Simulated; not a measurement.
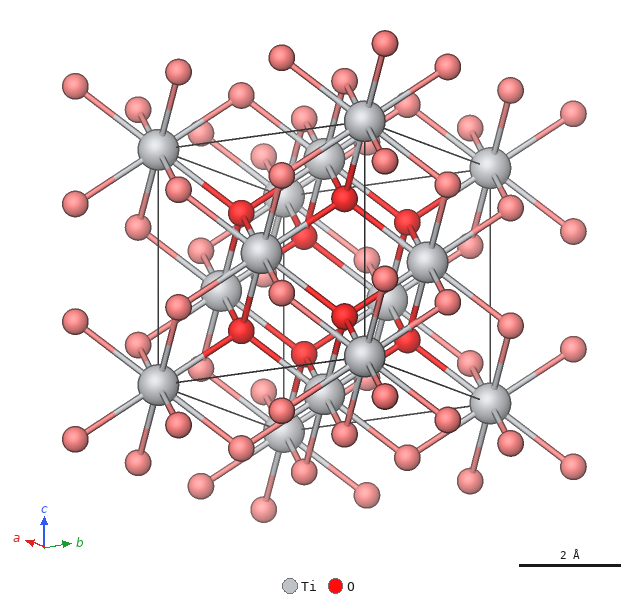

Structure drawing (ball-and-stick), viewed from a general direction. Lines trace the edges of the conventional unit cell. Every bond is drawn to its end, so some atoms lie outside the box, in fainter colours.

TiO₂, space group Fm-3m (No. 225), a = 4.79 Å, b = 4.79 Å, c = 4.79 Å, α = 90.00°, β = 90.00°, γ = 90.00°.

Setup: G0W0 on PBE, plane waves, PAW; E_cut = 420 eV, k-points about 0.38 Å⁻¹ apart, no spin polarisation.

### Is the electronic structure metallic or gapped?

A semiconductor with a GW gap of 2.24 eV on the k-mesh; by the Kohn–Sham levels that the GW step starts from, with a gap of 1.14 eV, indirect; the smallest direct gap is 1.85 eV.

Provenance: a structure type filled with these elements by a generator (whether the compound takes this form wasn't checked). Earlier steps of the study may have refined or changed the cell and positions. It went into a calculation with the program.

The run behind this (3 atoms in its input) took 12 s on one NVIDIA H100 GPU, with 2 threads of AMD EPYC 7R13 (Zen 3). The host was shared with other jobs. The program was a development build.
